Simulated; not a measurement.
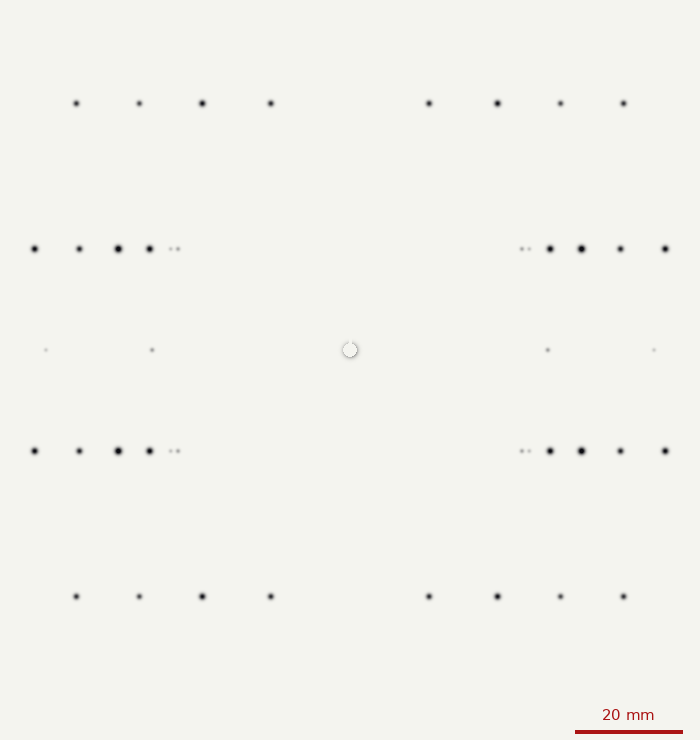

Simulated X-ray rotation photograph: Co Kα radiation (λ = 1.7902 Å), cylindrical film of radius 57.3 mm unrolled, rotation axis vertical and normal to the beam, kinematic intensities without Lorentz or polarisation factors, the film spanning ±63° about the beam; spots down to d = 1.76 Å.

Q: What lattice repeat along the rotation axis do the layer lines give?

A: The first layer line lies 19.0 mm from the equator, so tan ν = 0.332, sin ν = 0.315 and the period is λ/sin ν = 5.69 Å. Further lines follow at 46.4 mm.

The crystal is NaF, space group P6_3/mmc (No. 194), a = 3.284 Å, c = 11.216 Å (hexagonal axes). Structure: the end point of a relaxation with the program, DFT PBE, scalar-relativistic, plane waves, PAW; the starting structure was generated, so it need not be a known form of this composition.

Q: About which axis was it rotated?

A: About [210] (or an equivalent direction), whose length in the conventional cell is 5.688 Å.

The PBE cell relaxation behind this (8 atoms in its input) took 37 s of wall time on one thread of Arm Neoverse V2, with a peak memory of 0.39 GiB. The host was shared with other jobs. The program was a development build.
